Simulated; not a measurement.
# Rb: 6 runs along one coordinate

System: Rb (C2/c, 2 atoms in the cell).
Method: DFT, BLYP, plane waves (420 eV) with PAW, scalar-relativistic, no spin polarisation.

The 6 runs differ only in the geometry, by an even scaling of the cell at fixed fractional positions.

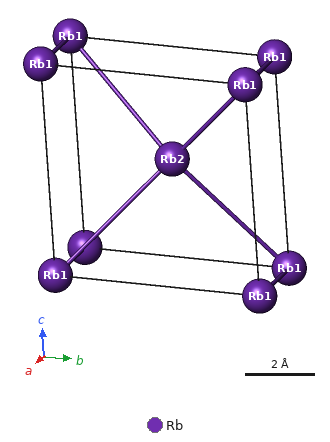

Figure 1. The structure of run 4 (ball-and-stick view of the reduced cell, seen slightly off an axis; atoms are numbered from 1 in the order of the input).

## Input of run 4
```yaml
crystal:
  lattice:
    - [-4.5872620835, 4.5814001591, 2.3986652198]
    - [4.5814001591, -4.5872620835, 2.3986652198]
    - [4.7067743485, 4.7067743485, -2.4094013451]
  atoms:
    - { symbol: Rb, position: [0.9998185559, 0.0001814441, 1.0] }
    - { symbol: Rb, position: [0.7501814441, 0.2498185559, 0.5] }
hamiltonian:
  xc: blyp
  pseudopotentials:
    kind: paw
    paw:
      Rb: "pseudopotentials/Rb.paw"
basis:
  ecutwfc: 420
  fft_grid_basis: typed
kpoints:
  mp_grid: { grid: [8, 8, 6], shift: [0, 0, 0] }
magnetization:
  spin_polarized: false
scf:
  occupations: { method: fermi_dirac, width: 0.1 }
  lower_state_search: "off"
output:
  stress: true
```

Lattice vectors (Å) and fractional positions of run 4:
```
  -4.587262    4.581400    2.398665
   4.581400   -4.587262    2.398665
   4.706774    4.706774   -2.409401
Rb  0.999819  0.000181  1.000000
Rb  0.750181  0.249819  0.500000
```

Run 5 differs from it as follows:
```diff
-    - [-4.5872620835, 4.5814001591, 2.3986652198]
-    - [4.5814001591, -4.5872620835, 2.3986652198]
-    - [4.7067743485, 4.7067743485, -2.4094013451]
+    - [-4.6476277177, 4.6416886538, 2.430230224]
+    - [4.6416886538, -4.6476277177, 2.430230224]
+    - [4.7687126928, 4.7687126928, -2.4411076304]
```

## Results, with one run withheld

| run | volume per atom (Å³) | free energy per atom, from the lowest run given (meV) | pressure (GPa) |
| --- | --- | --- | --- |
| 1 | 91.035 | 10.55 | 0.30 |
| 2 | 95.173 | 4.44 | 0.18 |
| 3 | 99.311 | 1.10 | 0.08 |
| 4 | 103.449 | 0.00 | 0.01 |
| 5 | 107.587 | ? | ? |
| 6 | 115.863 | 6.25 | −0.15 |

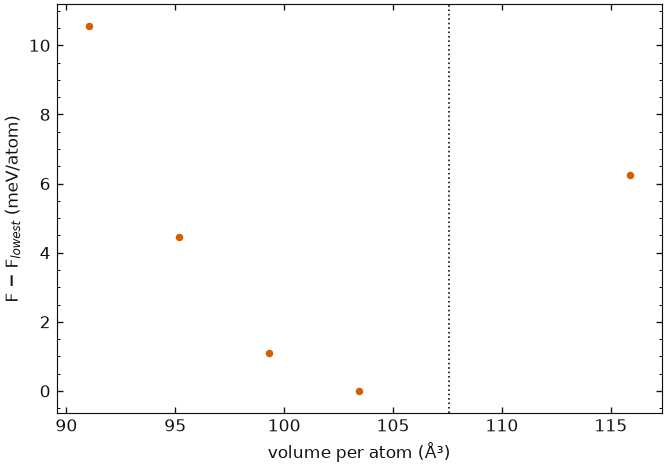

Figure 2. Free energy per atom of the runs given; the dotted line marks run 5.

Fit the runs given and predict run 5.

A cubic polynomial in V^(−2/3) (the Birch–Murnaghan form), fitted to the 5 runs given, misses them by under 0.01 meV per atom. With x = V^(−2/3) − 0.04629 Å⁻², it reads F = 0.61019 + 1231.5 x + 6.1779e+05 x² + 1.8757e+06 x³ (meV per atom). At run 5 it gives 0.71 meV per atom, and the run itself gives 0.71. The slope of the fit gives a pressure −dF/dV of −0.06 GPa there, and the run prints −0.06 GPa. The fit has its minimum at 103.756 Å³ per atom, where V d²F/dV² gives 1.72 GPa. Cell shape and fractional positions are held, so this is the stiffness under even scaling; the relaxed bulk modulus wasn't computed.

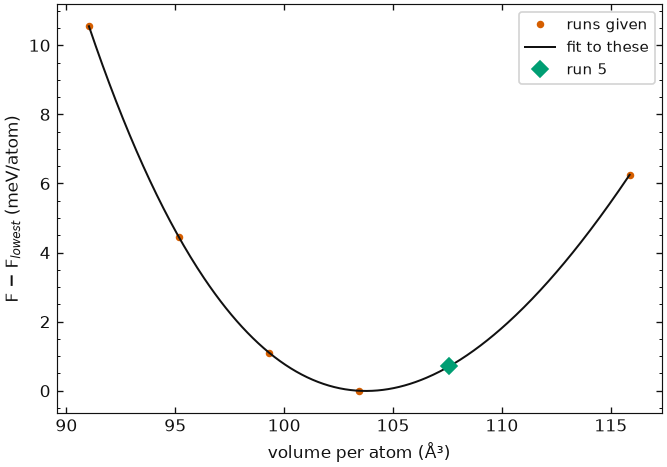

Figure 3. The fit and the withheld run.

## Output, shortened to warnings, some set-up lines, iterations and results (run 5)
```
Basis set: ecut = 420 eV, 4195 PW (Γ), exchange–correlation on 96×96×96 points (8 copies of the dense FFT grid, shifted against one another)
Symmetry: 4 space group operations
k-points: 114 of 384
Initial density: superposition of atomic densities (neutral atoms: chi_scale 0, normalization atom), corrected by the library's trained network
[...]
SCF iter   1: F=—  HF=-6559.220687 eV  |F-HF|=—  |Δ(HF+E_count)|=         —  Δρ=2.01e-3  dr2=7.05e-3  ethr=1.77e-3  ⟨swp⟩=7.4  Hψ=10033  notcnv=0
SCF iter   2: F=—  HF=-6559.224740 eV  |F-HF|=—  |Δ(HF+E_count)|=   4.05e-3  Δρ=1.16e-3  dr2=4.35e-3  ethr=3.91e-5  ⟨swp⟩=2.5  Hψ=3073  notcnv=0
SCF iter   3: F=—  HF=-6559.230435 eV  |F-HF|=—  |Δ(HF+E_count)|=   5.69e-3  Δρ=3.46e-4  dr2=1.09e-3  ethr=2.42e-5  ⟨swp⟩=2.0  Hψ=1967  notcnv=0
SCF iter   4: F=—  HF=-6559.232525 eV  |F-HF|=—  |Δ(HF+E_count)|=   2.09e-3  Δρ=1.70e-4  dr2=1.61e-4  ethr=6.04e-6  ⟨swp⟩=2.8  Hψ=2376  notcnv=0
SCF iter   5: F=—  HF=-6559.232870 eV  |F-HF|=—  |Δ(HF+E_count)|=   3.46e-4  Δρ=3.60e-5  dr2=5.20e-6  ethr=8.93e-7  ⟨swp⟩=3.2  Hψ=2582  notcnv=0
SCF iter   6: F=—  HF=-6559.232923 eV  |F-HF|=—  |Δ(HF+E_count)|=   5.24e-5  Δρ=1.75e-5  dr2=1.65e-6  ethr=2.89e-8  ⟨swp⟩=2.8  Hψ=2526  notcnv=0
SCF iter   7: F=—  HF=-6559.232930 eV  |F-HF|=—  |Δ(HF+E_count)|=   7.22e-6  Δρ=7.75e-6  dr2=3.51e-7  ethr=9.18e-9  ⟨swp⟩=2.2  Hψ=2427  notcnv=0
SCF iter   8: F=-6559.232931 eV  HF=-6559.232931 eV  |F-HF|=2.41e-7  |Δ(HF+E_count)|=   6.01e-7  Δρ=3.76e-6  dr2=7.70e-8  ethr=5.56e-10  ⟨swp⟩=5.7  Hψ=5454  notcnv=0
SCF 1 converged in 8 iterations: F = -6559.232931 eV  dr2 = 7.70e-8
SCF converged after 8 iterations
Free energy (F): -6559.232931 eV
Harris-Foulkes:  -6559.232931 eV  (|F-HF|=2.41e-7)
Internal energy: -6559.172806 eV  (E = F + TS)
E sigma→0 (E₀):  -6559.202868 eV
Entropy (-TS):   -0.060125 eV (-30.063 meV/atom)
Fermi energy:    1.713098 eV
--- Per-component energies (eV) ---
  E_band       = -246.389674
  E_kinetic    = 380.510837
  E_local      = -1502.556307  (includes V_loc(G=0)·N_el)
  E_nonlocal   = 349.528027
  E_hartree    = 432.821672
  E_xc         = -254.391914
  E_vxc        = -264.589715  (∫ρ·V_xc dr)
  E_paw        = -5264.674340  (= ΣΔE_a)
  E_vpaw       = -74.929327  (= ΣTr[D̂ρ^β])
  E_aug_tail   = -0.000002  (compensation charges beyond the density's cutoff)
  E_ewald      = -700.565749
  E_core_change = 0.154970  (= ΣΔE_core)
  E_smearing   = -0.060125  (= −TS)
  E_closure    = -0.000000  (closes the sum)
  Σ components = -6559.232931   (vs F -6559.232931, Δ=0.00e0)
--- Stress (GPa, compression-positive) ---
       -0.053976       0.018026      -0.005264
        0.018026      -0.053976      -0.005264
       -0.005264      -0.005264      -0.065479
  P = ⅓ Tr σ = -0.0578 GPa (-0.578 kbar)
```

Run times: 6 timed runs behind this (BLYP equation of state; inputs of 2 atoms) took 7.1 to 8.9 s of wall time each (median 7.9 s), on 2 threads (processor not recorded). The program was a development build.
